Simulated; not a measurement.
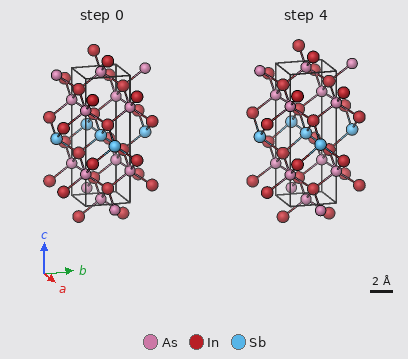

The structure of a crystal of In$_{4}$SbAs$_{3}$ (a generated structure, set up in P-4m2) before (left) and after (right) a relaxation, at one scale.

Style: ball-and-stick. Shown: the cell of the calculation, slightly off an axis.

These are results of an electronic-structure code, DFT, PBE, plane waves, PAW, not measurements. Set-up: plane-wave cutoff 420 eV; k-point mesh 6 × 6 × 2; occupations fermi dirac; smearing width 0.02 eV; no spin polarisation; cell and atoms relaxed; force threshold 0.005 eV/Å.

Summarise the run.

Answer. After 3 accepted moves (4 points after the start) the energy has fallen by 0.764 eV per cell of the calculation. Largest force component: 1.5 eV/Å at the start, 0.0029 eV/Å at the end. The pressure goes from 7.16 to −0.02 GPa. At 1 point the geometry stayed and the basis and grid were re-selected for the new cell (energy shift of 5.3 meV per cell of the calculation at most each time). The largest moves relative to the cell, 0.17 Å, are those of In atoms. By element the largest moves are In 0.17 Å, As 0.11 Å. Sb stays in place. Cell: a = b 4.290 → 4.462 Å (+4.0 %), c 12.133 → 12.574 Å (+3.6 %). Volume +12.1 %. Among the contacts that change: In–Sb 2.627 → 2.828 Å, As–In 2.627 → 2.698 Å. Among the angles between lasting bonds that change: Sb–In–Sb 109.5° → 104.2°, In–Sb–In 109.5° → 104.2°, In–Sb–In 109.5° → 112.2°. The space group stays P-4m2 (No. 115). The run took 52 s on 4 threads of Arm Neoverse N1 (shared host), peak memory 0.79 GiB.
